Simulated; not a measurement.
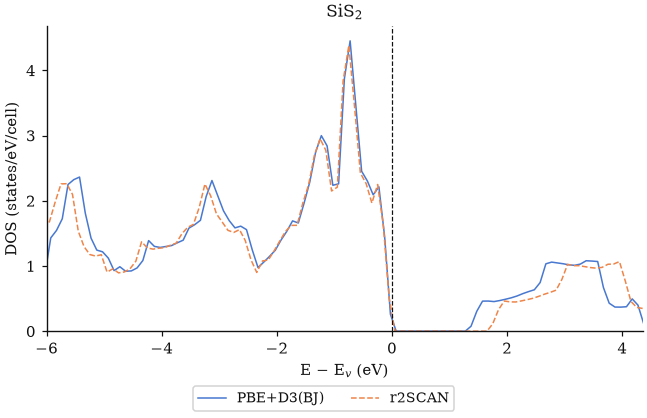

Total densities of states of SiS₂, space group P-3m1, 3 atoms in the cell, by two methods on the same cell. Each is counted from its own valence-band top.

> What changes from one method to the other?

PBE+D3(BJ) gives a gap of 1.35 eV and r2SCAN gives a gap of 1.70 eV.

Settings. PBE+D3(BJ): DFT PBE+D3(BJ), scalar-relativistic, plane waves, PAW, no spin polarisation, 12×12×6 k mesh, 420 eV cutoff, Gaussian smearing of 0.02 eV. r2SCAN: DFT r2SCAN, scalar-relativistic, plane waves, PAW, no spin polarisation, 12×12×6 k mesh, 500 eV cutoff.

The structure is an invented one, so it need not be a known or stable phase.

Timing: of two timed runs behind this, the shorter took 49 s of wall time and the longer 66 s, on one thread of Intel Xeon Platinum 8488C (Sapphire Rapids). Shared hosts; development build.
